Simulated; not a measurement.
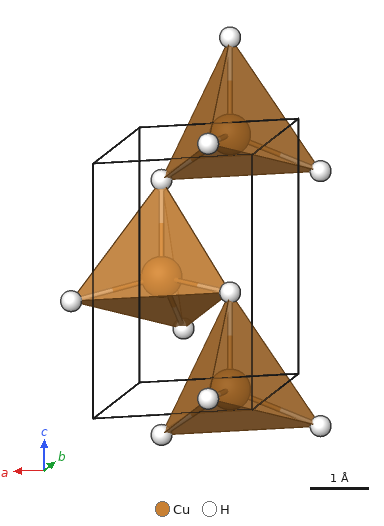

This polyhedral model is shown from a general direction. Lines trace the edges of the conventional unit cell. Some neighbours outside the box are added.

CuH, space group P6_3mc (No. 186), a = 2.83 Å, b = 2.83 Å, c = 4.54 Å, α = 90.00°, β = 90.00°, γ = 120.00°.

Electronic-structure method: DFT, HSE06, plane waves, PAW. Parameters: a cutoff energy of 420 eV, a 9×9×4 sampling of the Brillouin zone, no spin polarisation.

Is it conducting or gapped at this level?

A semiconductor at this level, with a gap of 1.51 eV, indirect; the smallest direct gap is 2.48 eV.

Which way would the volume go on relaxing?

The computed pressure is 3.4 GPa (compressed: it would expand).

The initial geometry was a structure type filled with these elements by a generator (whether the compound takes this form wasn't checked). Earlier steps of the study may have refined or changed the cell and positions. It went into a calculation with the program.

Time and hardware: the HSE06 single point behind this (4 atoms in its input) took 6.1 min on 2 threads (processor not recorded). The command was `dft run input.yaml --threads 2 --pin off --max-ram 2211MiB --backend cpu --events-out ev --progress --plain --runs-dir out`. The program was a development build.
